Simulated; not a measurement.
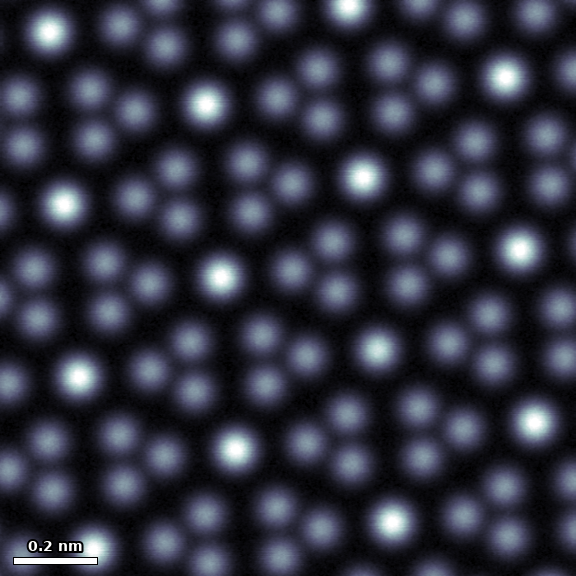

Z-contrast image of Hf₃Te₂ (R-3c, No. 167) along [001]. The image is simulated as a sum over atoms of Z^1.6, blurred by a 0.64 Å probe (no channelling). The display is stretched by a gamma of 0.65; percentages refer to the linear signal. Shot noise and a slight drift were added.

The sample is 1 repeat (16.3 Å) thick. One point defect was put into the perfect crystal, without relaxing the atoms around it. Brightness is counted from the darkest point of the image. Host structure: the geometry relaxed with the program, DFT PBE, scalar-relativistic, plane waves, PAW; the starting structure was generated, so it need not be a known form of this composition.

Where is the defect (in Å from the left and the top edge), and what does its contrast suggest?

At about 9 Å from the left and 9 Å from the top. The column is dimmer, which points to a vacancy or a lighter atom. The column holds 4 atoms (Te) through the sample, and one Te atom is missing, so its peak drops to about 75 % of that of its equals.

Run time: the PBE cell relaxation behind this (10 atoms in its input) took 3.8 min of wall time on one thread (processor not recorded). The command was `dft run input.yaml --threads 1 --pin off --max-ram 2560MiB --backend cpu --events-out ev --progress --plain --runs-dir out`. The program was a development build.
